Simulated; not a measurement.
# Run report: CdAg, geometry relaxation

The run: geometry relaxation of CdAg (F-43m, 2 atoms in the cell). Method and program: DFT PBE, scalar-relativistic, plane waves, PAW, no spin polarisation.

The structure was made by a generator, so it may or may not be a known phase.

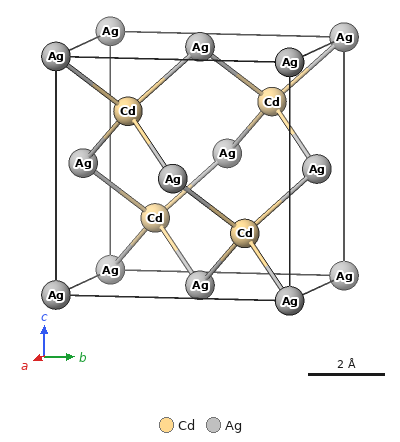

*The input geometry (ball-and-stick view of the cell 4 times as large as that of the calculation, set on its symmetry axes, seen slightly off an axis).*

Near neighbours in the crystal (not all of them lie inside the picture): Cd has 4 Ag at 2.75 Å; Ag has 4 Cd at 2.75 Å.

## Results in brief

- outcome: converged
- space group (tolerance 0.01 Å): F-43m (216)
- electrons treated: 39
- free energy: −15844.1262 eV
- Fermi energy: 7.540 eV
- gap on the k-point mesh: none (metallic)
- pressure: 0.01 GPa
- final volume: 64.61 Å³
- largest force (length of the vector) at the end: under 0.001 eV/Å
- final cell: a = 4.504 Å, b = 4.504 Å, c = 4.504 Å, α = 60.00°, β = 60.00°, γ = 60.00°
- hardware: 1 thread of Arm Neoverse N1, 24 GiB of memory available, shared host
- wall time: 1.8 min
- peak memory: 0.51 GiB

## The input
```yaml
crystal:
  lattice:
    - [0.0, 3.1769795803, 3.1769795803]
    - [3.1769795803, 0.0, 3.1769795803]
    - [3.1769795803, 3.1769795803, 0.0]
  atoms:
    - { symbol: Cd, position: [0.75, 0.75, 0.75] }
    - { symbol: Ag, position: [0.0, 0.0, 0.0] }
basis:
  ecutwfc: 420
kpoints:
  mp_grid: { grid: [16, 16, 16] }
hamiltonian:
  xc: pbe
scf:
  occupations: { method: gaussian, width: 0.1 }
output:
  forces: true
  stress: true
  eigenvalues: true
  write_density: true
  write_potential: true
  elf: true
  volumetric_format: npy
relax:
  adjacent_minimum: "off"
  f_tol: 0.01
  max_steps: 80
  cell: { stress_tol: 0.05 }
```

Command:
```bash
dft run input.yaml --threads 1 --pin off --max-ram 2560MiB --backend cpu --events-out ev --progress --plain --runs-dir out
```

## The program's output
```
Engine: dft, aarch64-unknown-linux-gnu
Pseudopotentials: kind: paw
Pseudopotential: Cd, paw, valence charge 20, recommended cutoff 420 eV (normal), Cd.paw
Pseudopotential: Ag, paw, valence charge 19, recommended cutoff 420 eV (normal), Ag.paw
Functional definition: PBE
  parameter kappa = 0.804
  parameter beta = 0.06672455060314922
  exchange = pbe_x(kappa = kappa, mu = beta*pi^2/3)
  correlation = pbe_c(beta = beta)
Crystal: 2 atoms, lattice volume = 64.132 Å³
Basis set: ecut = 420 eV, 1243 PW (Γ), exchange–correlation on 64×64×64 points (8 copies of the dense FFT grid, shifted against one another)
Bands: 24, of which v1, the nominal top of the filled ones, is band 20 counted from 1 (19 counted from 0)
Symmetry: 24 space group operations
Space group: F-43m (ITA 216), of the structure as read, at distance tolerance 4.0e-5 Å
k-points: 145 of 4096 (time reversal used)
Non-local potential: Cd, projectors of the file, l = 0: 3, l = 1: 2, l = 2: 2, l = 3: 1
Non-local potential: Ag, projectors of the file, l = 0: 3, l = 1: 2, l = 2: 2, l = 3: 1
PAW form: soft (Blöchl's): semilocal exchange-correlation on the pseudo side does not see the compensation charge
PAW one-centre angular grid: Cd, 590 points (default); XC on 64 Gauss nodes
PAW one-centre angular grid: Ag, 590 points (default); XC on 64 Gauss nodes
Initial density: superposition of atomic densities (neutral atoms: chi_scale 0, normalization atom), corrected by the library's trained network
Initial wavefunctions: pseudopotential atomic-orbital guess
Functional: x = pbe(κ = 0.804, μ = 0.2195149727645171), c = pbe(β = 0.06672455060314922)
SCF iter   1: F=—  HF=-15844.124673 eV  |F-HF|=—  |Δ(HF+E_count)|=         —  Δρ=1.03e-3  dr2=7.15e-4  ethr=1.77e-3  ⟨swp⟩=5.7  Hψ=13742  notcnv=0
preconditioner: auto → none  [metal: Δε(μ)=0.036 eV  Ē_g=10.530 eV  σ=0.100 eV  W_gap=0.19  n_scr=14 (ndim 8)  ℏωp=22.2 eV  f_vac=0.219  D(μ)=0.56/eV (n_scr^D=0)  sad-step TF]
SCF iter   2: F=—  HF=-15844.125760 eV  |F-HF|=—  |Δ(HF+E_count)|=   1.09e-3  Δρ=4.24e-4  dr2=1.27e-4  ethr=1.83e-6  ⟨swp⟩=3.1  Hψ=7709  notcnv=0
SCF iter   3: F=—  HF=-15844.125849 eV  |F-HF|=—  |Δ(HF+E_count)|=   8.88e-5  Δρ=1.48e-4  dr2=9.39e-6  ethr=3.25e-7  ⟨swp⟩=2.0  Hψ=4357  notcnv=0
SCF iter   4: F=—  HF=-15844.125852 eV  |F-HF|=—  |Δ(HF+E_count)|=   2.77e-6  Δρ=9.14e-5  dr2=4.64e-6  ethr=2.41e-8  ⟨swp⟩=2.0  Hψ=5978  notcnv=0
SCF iter   5: F=—  HF=-15844.125852 eV  |F-HF|=—  |Δ(HF+E_count)|=   7.65e-8  Δρ=1.88e-5  dr2=2.43e-7  ethr=1.19e-8  ⟨swp⟩=2.0  Hψ=5081  notcnv=0
SCF iter   6: F=-15844.125852 eV  HF=-15844.125852 eV  |F-HF|=2.65e-8  |Δ(HF+E_count)|=   1.14e-7  Δρ=4.41e-6  dr2=8.26e-9  ethr=2.56e-10  ⟨swp⟩=9.9  Hψ=22205  notcnv=0
SCF 1 converged in 6 iterations: F = -15844.125852 eV  dr2 = 8.26e-9
  greatest PAW one-centre occupation: 1.000 electrons in one spin orbital (limit 2), on the Ag atom at site 1 (counted from 0), in its partial waves of l = 0
relax step   1: F+E_penalty+E_count = -15844.12585174 eV  Δ(F+E_penalty+E_count) = +0.000e0 eV  max|allowed force component| = 1.527e-16 eV/Å  Δτ_max = 0.0000 Å  P = +0.212 GPa  Ω = 64.132 Å³  (6 SCF iters, dr2 threshold 1.00e-7 eV, accepted)
Crystal: 2 atoms, lattice volume = 64.606 Å³
Initial density: handed on by an earlier stage of this run
Initial wavefunctions: those handed on with the density
iter 1 solved again at ethr=2.28e-7 eV; its pass at ethr=3.10e-3 eV (dr2=8.90e-5 eV) is discarded
SCF iter   1: F=—  HF=-15844.126104 eV  |F-HF|=—  |Δ(HF+E_count)|=         —  Δρ=4.15e-4  dr2=1.67e-4  ethr=2.28e-7  ⟨swp⟩=2.0  Hψ=16733  notcnv=0
eigensolver tolerance schedule calibrated: the retry pair's looser diagonalisation under-reported the residual by θ = 0.47 (0.11/decade); ethr = c·dr2/N_el runs at the constant in force after the calibration composes with the one it found (an armed cap, an earlier calibration), c = 7.8e-2
preconditioner: auto → none  [metal: Δε(μ)=0.045 eV  Ē_g=10.508 eV  σ=0.100 eV  W_gap=0.25  n_scr=14 (ndim 8)  ℏωp=22.2 eV  f_vac=0.221  D(μ)=0.56/eV (n_scr^D=0)]
SCF iter   2: F=—  HF=-15844.126080 eV  |F-HF|=—  |Δ(HF+E_count)|=   2.43e-5  Δρ=3.79e-4  dr2=7.75e-5  ethr=2.28e-7  ⟨swp⟩=2.0  Hψ=6161  notcnv=0
SCF iter   3: F=—  HF=-15844.126061 eV  |F-HF|=—  |Δ(HF+E_count)|=   1.93e-5  Δρ=6.55e-5  dr2=1.46e-6  ethr=1.55e-7  ⟨swp⟩=2.0  Hψ=5463  notcnv=0
SCF iter   4: F=—  HF=-15844.126061 eV  |F-HF|=—  |Δ(HF+E_count)|=   2.06e-7  Δρ=1.64e-5  dr2=1.33e-7  ethr=2.93e-9  ⟨swp⟩=2.0  Hψ=6121  notcnv=0
SCF iter   5: F=-15844.126061 eV  HF=-15844.126061 eV  |F-HF|=3.38e-9  |Δ(HF+E_count)|=   1.73e-8  Δρ=3.87e-6  dr2=5.82e-9  ethr=2.24e-10  ⟨swp⟩=8.7  Hψ=21068  notcnv=0
SCF 2 converged in 5 iterations: F = -15844.126061 eV  dr2 = 5.82e-9
relax step   2: F+E_penalty+E_count = -15844.12606057 eV  Δ(F+E_penalty+E_count) = -2.088e-4 eV  max|allowed force component| = 1.342e-16 eV/Å  Δτ_max = 0.0000 Å  P = +0.014 GPa  Ω = 64.606 Å³  energy of the carried Pulay correction = -1.233e-4 eV  (5 SCF iters, dr2 threshold 1.12e-7 eV, accepted)
Initial wavefunctions: pseudopotential atomic-orbital guess (no wavefunctions were taken with the density)
iter 1 solved again at ethr=4.15e-8 eV; its pass at ethr=3.10e-3 eV (dr2=1.62e-5 eV) is discarded
SCF iter   1: F=—  HF=-15844.126182 eV  |F-HF|=—  |Δ(HF+E_count)|=         —  Δρ=1.63e-5  dr2=3.66e-8  ethr=4.15e-8  ⟨swp⟩=3.2  Hψ=23192  notcnv=0
preconditioner: auto → none  [metal: Δε(μ)=0.045 eV  Ē_g=10.503 eV  σ=0.100 eV  W_gap=0.24  n_scr=14 (ndim 8)  ℏωp=22.2 eV  f_vac=0.221  D(μ)=0.56/eV (n_scr^D=0)]
SCF iter   2: F=—  HF=-15844.126181 eV  |F-HF|=—  |Δ(HF+E_count)|=   7.77e-7  Δρ=6.95e-6  dr2=9.46e-9  ethr=9.39e-11  ⟨swp⟩=2.0  Hψ=6290  notcnv=0
SCF iter   3: F=—  HF=-15844.126182 eV  |F-HF|=—  |Δ(HF+E_count)|=   6.19e-8  Δρ=3.03e-6  dr2=2.42e-9  ethr=2.43e-11  ⟨swp⟩=2.0  Hψ=5144  notcnv=0
SCF iter   4: F=—  HF=-15844.126182 eV  |F-HF|=—  |Δ(HF+E_count)|=   7.82e-9  Δρ=7.54e-7  dr2=3.10e-10  ethr=6.20e-12  ⟨swp⟩=2.0  Hψ=6159  notcnv=0
SCF iter   5: F=-15844.126182 eV  HF=-15844.126182 eV  |F-HF|=1.24e-10  |Δ(HF+E_count)|=  1.13e-10  Δρ=2.70e-7  dr2=1.44e-11  ethr=1.00e-12  ⟨swp⟩=4.1  Hψ=15873  notcnv=0
SCF 3 converged in 5 iterations: F = -15844.126182 eV  dr2 = 1.44e-11
relax step   3: F+E_penalty+E_count = -15844.12618153 eV  Δ(F+E_penalty+E_count) = -1.210e-4 eV  max|allowed force component| = 1.295e-16 eV/Å  Δτ_max = 0.0000 Å  P = +0.013 GPa  Ω = 64.606 Å³  stress off target by 1.33e-2 GPa  SCF on the basis re-selected at this cell (its energy is not comparable with the rows above)  (5 SCF iters)
```

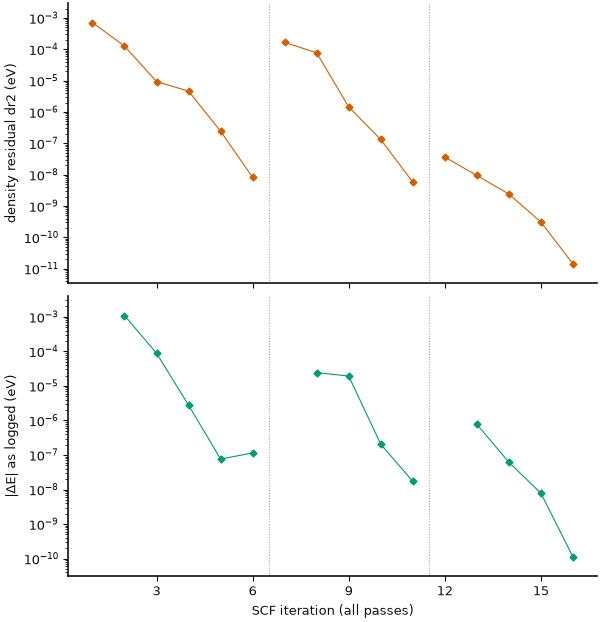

*Convergence of the self-consistent field: density residual dr2 and size of the energy change against the SCF iteration. The dotted lines part the SCF passes of the relaxation: geometry steps, rejected trials and re-solves on a re-selected basis.*

The passes take 6, 5 and 5 iterations.

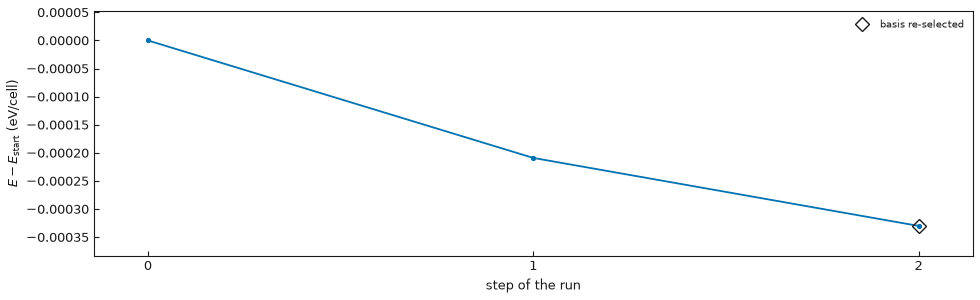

*Progress of the relaxation, step by step (the first geometry is step 0 here and step 1 in the log).*

No atom moves by more than 0.005 Å relative to the cell. After 1 geometry step the energy has fallen by 0.2 meV per cell of the calculation. All forces vanish by symmetry, so only the cell relaxes. Pressure: 0.21 GPa at the start and 0.01 GPa at the end. A last SCF at the same geometry on a re-selected plane-wave basis shifts the energy by −0.1 meV per cell of the calculation.

```
basis re-selected at this cell: Δ(F+E_penalty+E_count) = -1.210e-4 eV, ΔP = -0.001 GPa vs the last step (what re-selecting the basis moved, of the pressure what is left beyond the Pulay correction that the steps carried, after the strain that the cell walked since its last selection, with what the two solves' SCF thresholds leave and, on support functions, any second-order correction that the steps lacked; it is no measure of the basis error at this ecutwfc). This SCF's stress stands 1.33e-2 GPa from its target on what of the cell is left free (relax.cell.stress_tol is 5.00e-2 GPa) and its largest allowed force component is 1.30e-16 eV/Å (relax.f_tol is 1.00e-2 eV/Å): within both
SCF converged after 5 iterations
Free energy (F): -15844.126182 eV
Harris-Foulkes:  -15844.126182 eV  (|F-HF|=1.24e-10)
Internal energy: -15844.123387 eV  (E = F + TS)
E sigma→0 (E₀):  -15844.124784 eV
Entropy (-TS):   -0.002795 eV (-1.397 meV/atom)
Fermi energy:    7.540185 eV
--- Per-component energies (eV) ---
  E_band       = -935.195041
  E_kinetic    = 1032.429492
  E_local      = -7348.023025  (includes V_loc(G=0)·N_el)
  E_nonlocal   = 112.274625
  E_hartree    = 3337.656317
  E_xc         = -360.252204
  E_vxc        = -454.506638  (∫ρ·V_xc dr)
  E_paw        = -7985.425638  (= ΣΔE_a)
  E_vpaw       = -952.682540  (= ΣTr[D̂ρ^β])
  E_aug_tail   = 0.000322  (compensation charges beyond the density's cutoff)
  E_ewald      = -4632.783276
  E_smearing   = -0.002795  (= −TS)
  E_closure    = -0.000000  (closes the sum)
  Σ components = -15844.126182   (vs F -15844.126182, Δ=0.00e0)
--- Forces (eV/Å), atoms counted from 1 ---
  atom   1  Cd     0.00000000    -0.00000000     0.00000000
  atom   2  Ag    -0.00000000     0.00000000     0.00000000
  max |Σ_I F_I| component: 1.85e-17 eV/Å
--- Stress (GPa, compression-positive) ---
        0.013291       0.000000       0.000000
        0.000000       0.013291       0.000000
        0.000000       0.000000       0.013291
  P = ⅓ Tr σ = 0.0133 GPa (0.133 kbar)
--- Band table (eV; the first three rows and the last of 145) ---
  k-point 0: bands = ["-94.7803", "-84.1177", "-55.8356", "-55.8356", "-55.8356", "-47.6040", "-47.6040", "-47.6040", "-0.7824", "-0.7824", "-0.7824", "-0.6994", "-0.6994", "1.9959", "3.3745", "3.3745", "3.3745", "3.6951", "3.6951", "14.0558", "14.0558", "14.0558", "15.0557", "15.0670"]
  k-point 1: bands = ["-94.7803", "-84.1177", "-55.8356", "-55.8356", "-55.8356", "-47.6040", "-47.6040", "-47.6040", "-0.7832", "-0.7829", "-0.7829", "-0.6974", "-0.6974", "2.0351", "3.3770", "3.3788", "3.3788", "3.6938", "3.6938", "13.1813", "13.8430", "13.8430", "14.9395", "15.2957"]
  k-point 2: bands = ["-94.7803", "-84.1177", "-55.8356", "-55.8356", "-55.8356", "-47.6040", "-47.6040", "-47.6040", "-0.7856", "-0.7838", "-0.7838", "-0.6922", "-0.6922", "2.1482", "3.3905", "3.3907", "3.3907", "3.6907", "3.6907", "11.9336", "13.4550", "13.4550", "14.7387", "15.7034"]
  k-point 144: bands = ["-94.7803", "-84.1177", "-55.8357", "-55.8357", "-55.8355", "-47.6043", "-47.6040", "-47.6039", "-0.8210", "-0.7838", "-0.7735", "-0.6703", "-0.6321", "2.9052", "3.3945", "3.5634", "3.6412", "3.7644", "6.3671", "6.7029", "8.7754", "8.8608", "16.0942", "16.2792"]
--- Relaxed structure (2 steps of the walk, 2 accepted, 1 SCFs on fresh bases) ---
  F+E_penalty+E_count = -15844.12618153 eV   max|allowed force component| = 1.295e-16 eV/Å   (the final SCF, on the basis selected at the relaxed cell)
  cell:  # Å, volume = 64.6057 Å³
    - [-9.171669659212063e-34, 3.1847856499886222, 3.1847856499886222]
    - [3.1847856499886222, -2.5476860164477953e-33, 3.1847856499886222]
    - [3.1847856499886222, 3.1847856499886222, -3.057223219737354e-33]
  atoms:
    - { symbol: Cd, position: [0.7500000000000001, 0.7500000000000001, 0.7500000000000001] }
    - { symbol: Ag, position: [6.062141401001298e-34, -5.455927260901169e-34, -4.243498980700909e-34] }
```

## Trajectory as extended XYZ (Å, eV, eV/Å), 3 frames, from step=1 to step=3
```
2
Lattice="0.0000 3.1770 3.1770 3.1770 0.0000 3.1770 3.1770 3.1770 0.0000" Properties=species:S:1:pos:R:3:forces:R:3 step=1 energy=-15844.12585 pressure_GPa=0.21
Cd    4.7655    4.7655    4.7655    0.0000   0.0000   0.0000
Ag    0.0000    0.0000    0.0000    0.0000   0.0000   0.0000
2
Lattice="0.0000 3.1848 3.1848 3.1848 0.0000 3.1848 3.1848 3.1848 0.0000" Properties=species:S:1:pos:R:3:forces:R:3 step=2 energy=-15844.12606 pressure_GPa=0.01
Cd    4.7772    4.7772    4.7772    0.0000   0.0000   0.0000
Ag    0.0000    0.0000    0.0000    0.0000   0.0000   0.0000
2
Lattice="0.0000 3.1848 3.1848 3.1848 0.0000 3.1848 3.1848 3.1848 0.0000" Properties=species:S:1:pos:R:3:forces:R:3 step=3 energy=-15844.12618 pressure_GPa=0.01
Cd    4.7772    4.7772    4.7772    0.0000   0.0000   0.0000
Ag    0.0000    0.0000    0.0000    0.0000   0.0000   0.0000
```

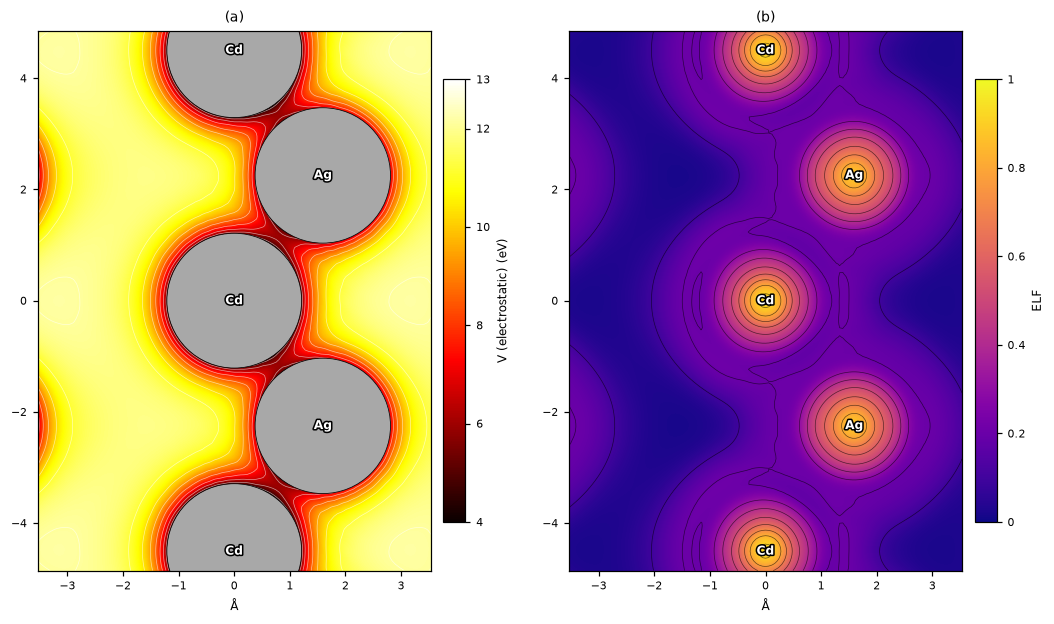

*(a) electrostatic potential (local pseudopotential plus Hartree) felt by an electron; (b) ELF on the (011) plane of the conventional cell. Grey discs, where drawn, cover atomic cores.*

Cd–Ag (2.76 Å): the ELF is about 0.20 at the midpoint (no shared electron pair). The strong features right at Cd and Ag lie inside the PAW spheres (semicore, d or f shells) and say nothing about bonding. Outside the cores the potential energy rises away from the atoms and is highest about 2.8 Å from the nearest atoms; outside the discs it spans about 8 eV, and its zero is arbitrary. In a PAW calculation such maps are meaningful between the atoms, not at the nuclei.
